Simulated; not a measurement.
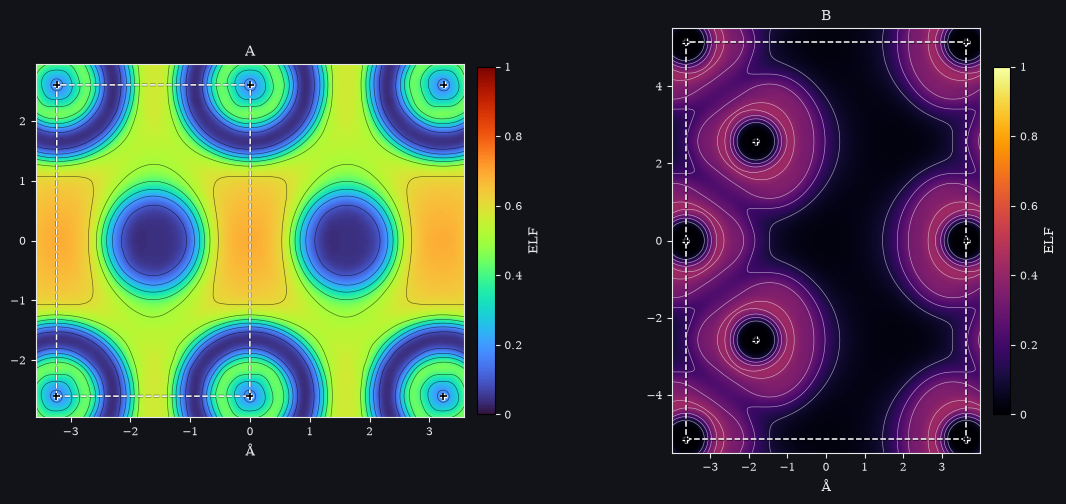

The electron localisation function of 2 systems, each on a plane through atoms (crosses mark nuclei in the plane).

Computed with DFT, revPBE, plane waves (420 eV) with PAW, scalar-relativistic.

System 1: Tl, the (011) plane of the conventional cell. Space group Fd-3m; set up as Tl, diamond; a generated structure, not necessarily the stable one; a base cell at its own volume.

System 2: Mg, the (100) plane of the standardised cell. Space group C2/c; set up as Mg, beta-Sn type; a generated structure, not necessarily the stable one.

Question: Which map belongs to which system?

Answer: Panel A is system 2, Mg: the plane holds Mg. Panel B is system 1, Tl: the plane holds Tl. Tl–Tl (3.15 Å): the ELF is about 0.25 at the midpoint: no shared electron pair shows on this line.

Cost: of two timed runs behind this (inputs of 2 atoms), the shorter took 5.4 s of wall time and the longer 19 s, on 2 threads (processor not recorded). For example: revPBE equation of state, 5.4 s. The program was a development build.
